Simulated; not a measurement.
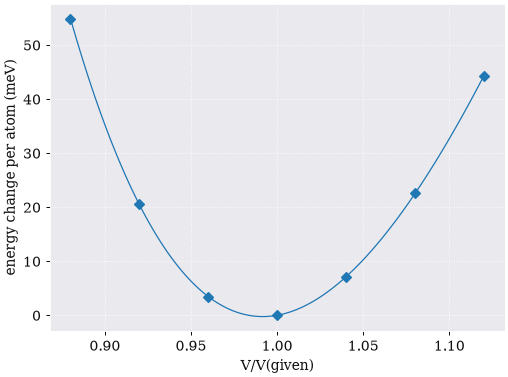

The figure shows the energy change per atom against V/V(given).

How it was computed, with an electronic-structure code: plane-wave DFT, scalar-relativistic PAW made under PBE with cores redone for the functional, no dispersion; the given relaxed cell is scaled uniformly, energy at zero smearing counts from the unscaled cell, pressure at the given Fermi-Dirac smearing is positive in compression. Level: PBEsol, no spin polarisation.

Question: For which of these solids was it computed?
A. Ga, Fm-3m (No. 225), 17.8 Å³/atom
B. K, Fd-3m (No. 227), 104.7 Å³/atom
C. Pb, P6_3/mmc (No. 194), 29.8 Å³/atom

Answer: A, Ga: energy change per atom from 0.00 meV to 54.91 meV, V0 17.63 Å³/atom, B0 61.9 GPa. The others give: K, energy change per atom from 0.00 meV to 7.22 meV, V0 104.6 Å³/atom, B0 1.31 GPa; Pb, energy change per atom from 0.00 meV to 80.66 meV, V0 29.8 Å³/atom, B0 47.7 GPa.

Timing: 21 timed runs behind this (PBEsol equation of state) took 0.96 to 6 s of wall time each (median 1.8 s), on 2 threads of Arm Neoverse V2 (where recorded). Some hosts were shared, so the times are rough. The program was a development build.
